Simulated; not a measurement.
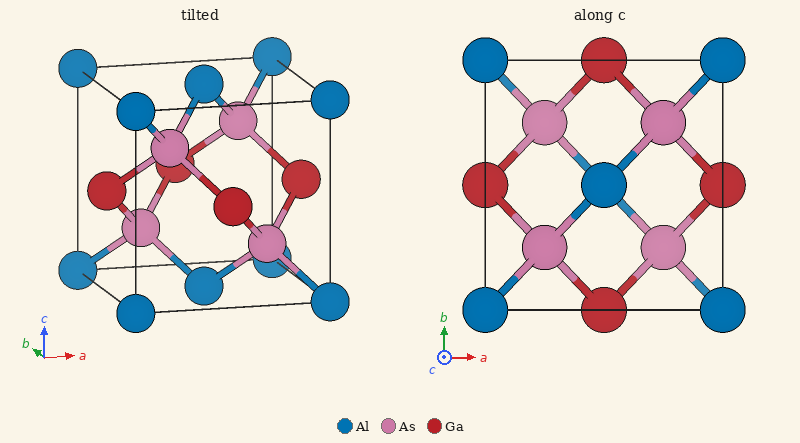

Shown here is a ball-and-stick view of the crystal, taken slightly off an axis and along the c axis. The wireframe shows the conventional unit cell.

AlGaAs2, space group C222 (No. 21), a = 5.536 Å, b = 5.821 Å, c = 5.662 Å, α = 90.00°, β = 90.00°, γ = 90.00°. Provenance: a structure type filled with these elements by a generator (whether the compound takes this form wasn't checked). The cell was then strained or its atoms displaced on purpose. A calculation with the program used it as input.

This one geometry was computed with an electronic-structure code (DFT, plane waves, PAW) at three levels of theory: PBE, HSE06 and r2SCAN. It was relaxed with r2SCAN and then strained.

Which level gives the highest pressure at this volume, and what does that say about its equilibrium volume?

Answer. Highest: PBE (2.3 GPa), which points to the largest equilibrium volume. Lowest, with the smallest volume: HSE06 (0.5 GPa) and r2SCAN (0.0 GPa). Levels within 0.5 GPa of each other can't be told apart.

How does the band gap change with the level of theory?

Answer. PBE: a gap of 0.93 eV, indirect, though the smallest direct gap is only 6 meV larger; r2SCAN: a gap of 1.31 eV, indirect; HSE06: a gap of 1.70 eV, indirect.

Collect the results in a table.

Answer.
| level | cutoff (eV) | k-mesh of the run's cell | gap (eV) | pressure (GPa) |
| --- | --- | --- | --- | --- |
| PBE | 420 | 6×6×4 | 0.93 | 2.3 |
| HSE06 | 420 | 4×4×4 | 1.70 | 0.5 |
| r2SCAN | 500 | 6×6×4 | 1.31 | 0.0 |

Gaps are taken on the k-mesh, the band path or extra points of each run.

Wall time of the runs with 4 atoms in the input: PBE single point, 6.3 s; r2SCAN single point, 14 s; HSE06 single point, 1.7 min. They ran on 4 threads of Arm Neoverse N1. Launch command: `dft run input.yaml --threads 4 --pin off --max-ram 3686MiB --backend cpu --events-out ev --progress --plain --runs-dir out`. The times give a sense of scale, and aren't a controlled comparison. The hosts were shared with other jobs. The program was a development build.
